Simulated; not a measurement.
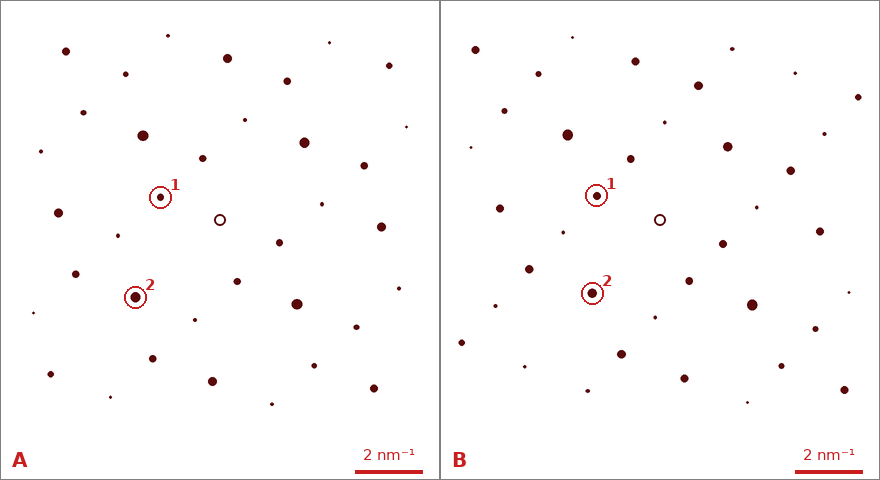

Kinematic electron diffraction patterns (120 kV, B = 0.5 Å², same scale) along [101] of the run's own cell, for the start and the end of one relaxation of CdBr2 with the program, DFT PBE, scalar-relativistic, plane waves, PAW. k mesh 8×8×8. The start is a generated model structure, and the relaxation ends in the nearest stationary point of its symmetry, not necessarily the ground state. Spot 1 is -1 0 1 and spot 2 is -2 -2 2 in both.

Start structure:

```
CELL_PARAMETERS angstrom
-2.66017 2.66017 6.68662
2.66017 -2.66017 6.68662
2.66017 2.66017 -6.68662
ATOMIC_POSITIONS crystal
Cd 0.00000 0.00000 0.00000
Cd 0.75000 0.25000 0.50000
Br 0.20660 0.20660 0.00000
Br 0.95660 0.45660 0.50000
Br 0.54340 0.04340 0.50000
Br 0.79340 0.79340 0.00000
```

Q: Which pattern belongs to the start structure, and which to the relaxed one?

A: B is the start: its cell gives d(1) = 4.943 Å, d(2) = 3.343 Å and an angle of 68.3°. A is the relaxed structure, with d(1) = 5.227 Å (+5.7 %), d(2) = 2.914 Å (-12.8 %) and 63.4°.

Q: Name reflections whose intensity changes strongly on relaxation.

A: 3 2 -3 goes from 41 to 20 % of the strongest spot.

Q: What did the relaxation do to the structure and the energy?

A: The volume changed by +5.3 % to 33.22 Å³ an atom; with the mean shift removed, the atoms moved by up to 0.24 Å relative to the cell; the space group stayed I4_1/amd (No. 141); the free energy fell by 64 meV an atom. Relaxed cell: a = 7.146 Å, b = 7.146 Å, c = 7.146 Å, α = 131.69°, β = 131.69°, γ = 70.71°.

Cost: the PBE cell relaxation behind this (6 atoms in its input) needed 4.5 min of wall time on one thread of Arm Neoverse V1, with a peak memory of 0.63 GiB. Launch command: `dft run input.yaml --threads 1 --pin off --max-ram 2560MiB --backend cpu --events-out ev --progress --plain --runs-dir out`. The host was shared, so the time is rough. The program was a development build.
